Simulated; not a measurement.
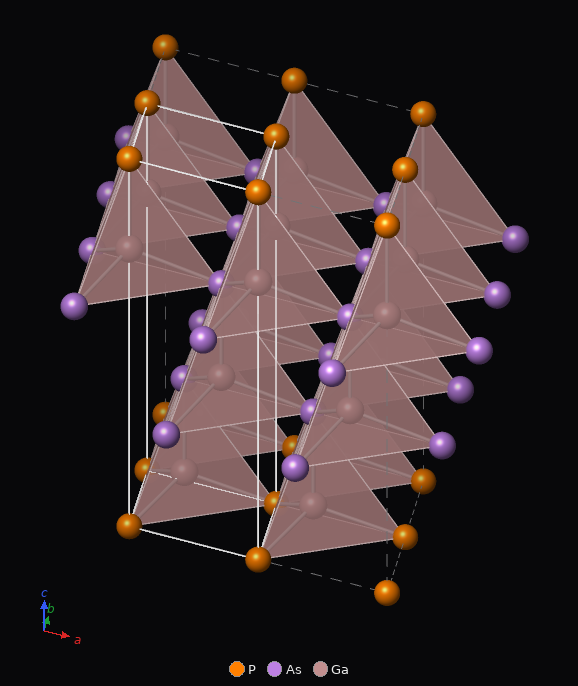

The figure gives a polyhedral picture of the atoms, viewed from a general direction. A 2×2×1 array of cells is drawn; the conventional unit cell has the solid edges. Some atoms of the next cells are drawn as well.

Ga₃As₂P, space group P3m1 (No. 156), a = 3.96 Å, b = 3.96 Å, c = 9.68 Å, α = 90.00°, β = 90.00°, γ = 120.00°.

Results below were computed with an electronic-structure code, difference of finished runs, DFT, PBE with spin-orbit coupling, plane waves, PAW; the settings were a 420 eV plane-wave basis.

Question: Is it conducting or gapped at this level?

Answer: A semiconductor at this level, with a gap of 0.72 eV.

The model was built from a structure type filled with these elements by a generator (whether the compound takes this form wasn't checked). Earlier steps of the study, as a rule a relaxation of our own, may have changed the cell and positions, so they can lie some per cent off the listed ones. It was run through an electronic-structure code as a DFT input.
